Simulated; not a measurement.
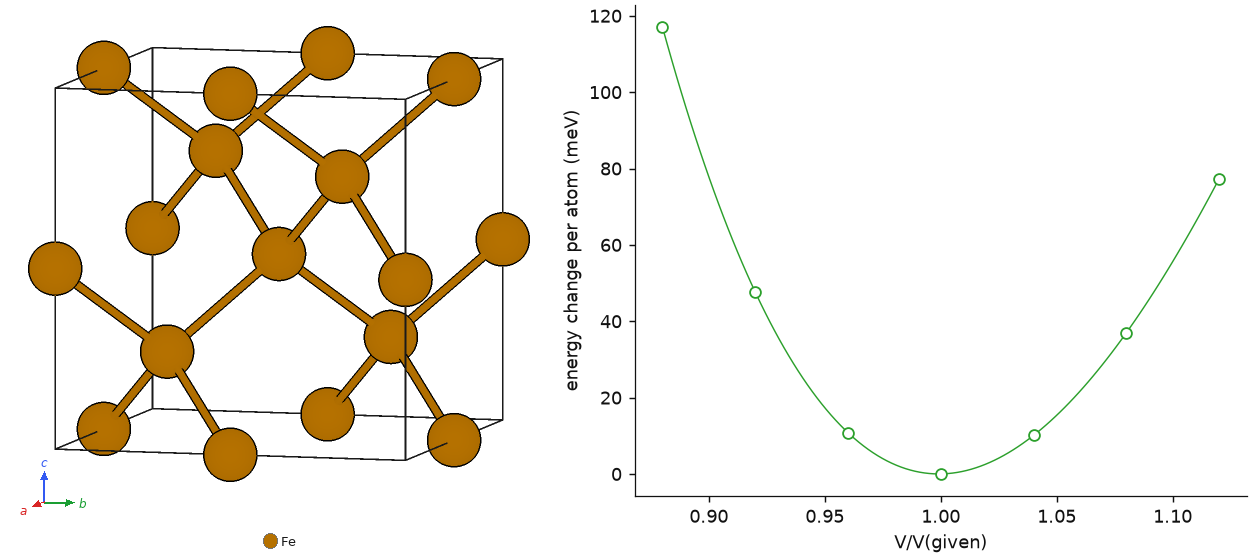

The picture above shows the energy change per atom against V/V(given) for Fe, space group Fd-3m (No. 227). The conventional cell is drawn beside the plot.

Starting cell:
```cif
data_structure
_symmetry_space_group_name_H-M 'P 1'
_symmetry_Int_Tables_number 1
_cell_length_a 3.4938
_cell_length_b 3.4938
_cell_length_c 3.4938
_cell_angle_alpha 60.000
_cell_angle_beta 60.000
_cell_angle_gamma 60.000
_cell_volume 30.16
loop_
_atom_site_label
_atom_site_type_symbol
_atom_site_fract_x
_atom_site_fract_y
_atom_site_fract_z
_atom_site_occupancy
Fe1 Fe 0.12500 0.12500 0.12500 1
Fe2 Fe 0.87500 0.87500 0.87500 1
```

How it was computed, with an electronic-structure code: plane-wave DFT, scalar-relativistic PAW made under PBE with cores redone for the functional, no dispersion; the given relaxed cell is scaled uniformly, energy at zero smearing counts from the unscaled cell, pressure at the given Fermi-Dirac smearing is positive in compression. Level: BLYP, spin-polarised. The state reached is without moments.

```json
{"setting": "wave cutoff", "value": "420 eV"}
{"setting": "smearing width", "value": "0.05 eV"}
{"setting": "k mesh", "value": "12×12×12"}
```

V(given) is 15.08 Å³/atom.

This calculation gives: equilibrium volume 15.07 Å³/atom and bulk modulus 139 GPa.

Now the level changes from BLYP to LDA, each curve being scaled from that level's own relaxed cell. The second calculation uses k mesh 13×13×13. What happens?

The equilibrium volume falls from 15.07 to 13.42 Å³/atom (−11 %) and the bulk modulus rises from 139 to 190 GPa (+37 %). As usual, the local density approximation binds more tightly than this gradient-corrected functional.

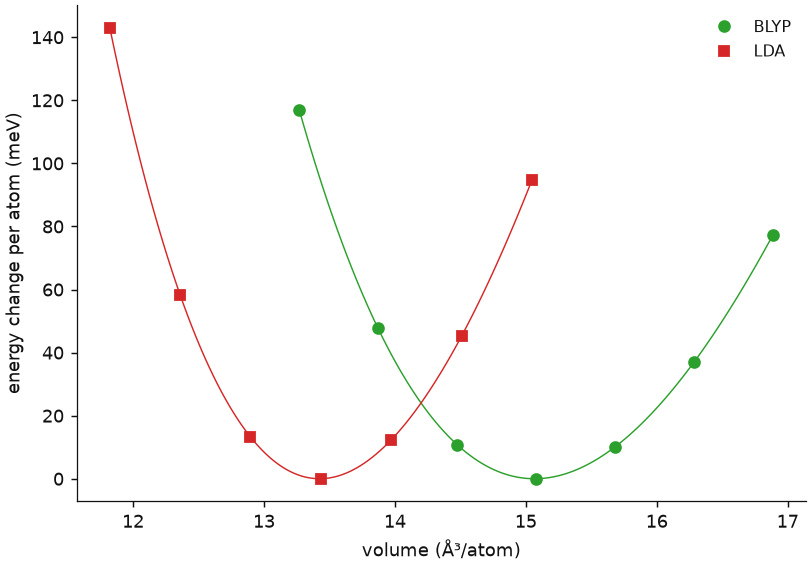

The two results together.

For both, limits of the calculation: search for a lower magnetic state is off.

V0 and the bulk modulus come from third-order Birch–Murnaghan fits.

Cost: 14 timed runs behind this (inputs of 2 atoms) took 8.4 to 16 s of wall time each (median 11 s), on 2 threads of Arm Neoverse V2 (where recorded). Some hosts were shared, and the program was a development build.
